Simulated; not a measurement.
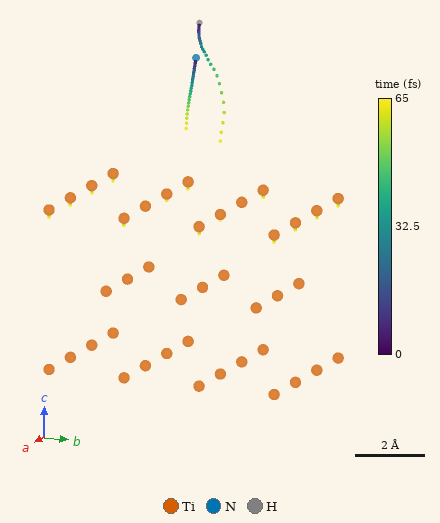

A Born-Oppenheimer molecular dynamics run of NH on Ti(0001) (29 atoms in the cell), 65 fs long. Dots mark each atom's position at evenly spaced times, coloured by time; spheres stand at the starting positions. Fixed atoms have no trace. Seen slightly off an axis in the simulation cell, with the vacuum cut short.

Computed with DFT PBEsol, scalar-relativistic, plane waves, PAW. Settings: plane-wave cutoff 420 eV; k-point mesh 2 × 2 × 1; Fermi-Dirac smearing 0.15 eV; low-accuracy preset; 9 atoms held fixed; constant energy (NVE); time step 0.5 fs; at the start 2 atoms move with typed velocities and the others are at rest.

Q: Describe the motion.

A: Root-mean-square distances from the starting positions over the second half, with the common drift of all atoms taken out: H 2.13 Å, N 1.48 Å, Ti 0.09 Å. The run lasts only 65 fs, too short to tell vibration from diffusion. The mean temperature in the second half is 837 K (standard deviation 349 K). It is well above the start because potential energy is released as heat. The potential energy still changes at the end, so equilibrium isn't shown. The potential energy in the second half lies on average 60.8 meV per atom below the first frame. The total energy stays between −0.0038 and 0.0071 meV per atom of its start. A straight-line fit has a slope that amounts to +0.0024 meV per atom over 65 fs (under 0.1 % of the mean kinetic energy), its mean offset in the second half is under 0.1 %, and the ripple about the line is under 0.1 % of the kinetic energy's fluctuation. With a drift under 2 % and a ripple under 7 %, the integration is accurate.

Limits of the set-up: the program's low-accuracy preset was used.

Cost: 42 min on 4 threads of Arm Neoverse V1, with other jobs on the host, peak memory 5 GiB.
